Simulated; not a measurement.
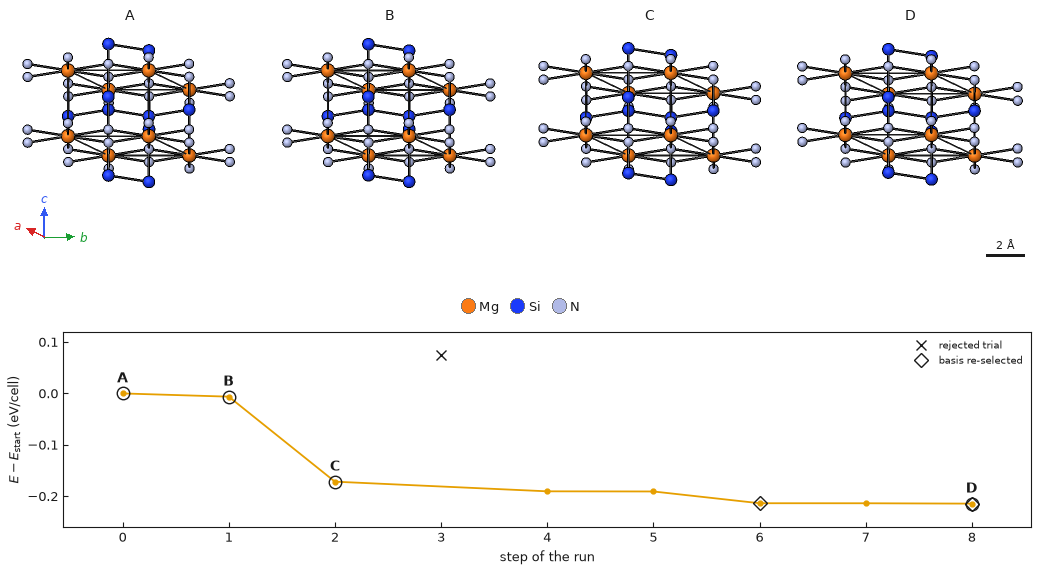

Frames of a relaxation of solid MgSi2N2 (a generated structure, set up in P6/mmm) (coarse preliminary run), marked on the history of the run. A ball-and-stick model of the cell of the calculation, seen from a free direction.

Computed with an electronic-structure code, DFT PBE, scalar-relativistic, plane waves, PAW. Settings: plane-wave cutoff 420 eV; k-point mesh 6 × 6 × 6; occupations gaussian; smearing width 0.1 eV; no spin polarisation; cell and atoms relaxed; force threshold 0.04 eV/Å; at most 70 steps.

> Describe the path.

No atom moves by more than 0.005 Å relative to the cell. The volume changes by +6.5 %, with a = b 4.311 → 4.594 Å (+6.6 %), c 3.651 → 3.424 Å (−6.2 %). Some distances before and after: Si–Si 2.489 → 2.652 Å, Mg–N 2.489 → 2.652 Å, N–Si 1.825 → 1.712 Å. The space group stays P6/mmm (No. 191). Over 5 accepted moves (8 points after the start) the energy falls by 0.214 eV per cell of the calculation. All forces vanish by symmetry, so only the cell relaxes. Pressure: −0.11 GPa at the start and 0.02 GPa at the end. The line search rejected the trial step at point 3 of the run, counted from 0. At 2 points the geometry stayed and the basis and grid were re-selected for the new cell (energy shift of 22.9 meV per cell of the calculation at most each time). Energy changes below include the shifts from bases selected anew. From step 0 to 1: volume +0.6 %, energy −6.3 meV per cell of the calculation. From step 1 to 2: volume +4.1 %, energy −0.165 eV per cell of the calculation. From step 2 to 8: volume +1.6 %, energy −42.7 meV per cell of the calculation.

Time and hardware: the PBE cell relaxation behind this (5 atoms in its input) took 34 s of wall time on one thread of AMD EPYC (Zen 3), with a peak memory of 0.37 GiB. Launch command: `dft run input.yaml --threads 1 --pin off --max-ram 2560MiB --backend cpu --events-out ev --progress --plain --runs-dir out`. The host was shared with other jobs. The program was a development build.
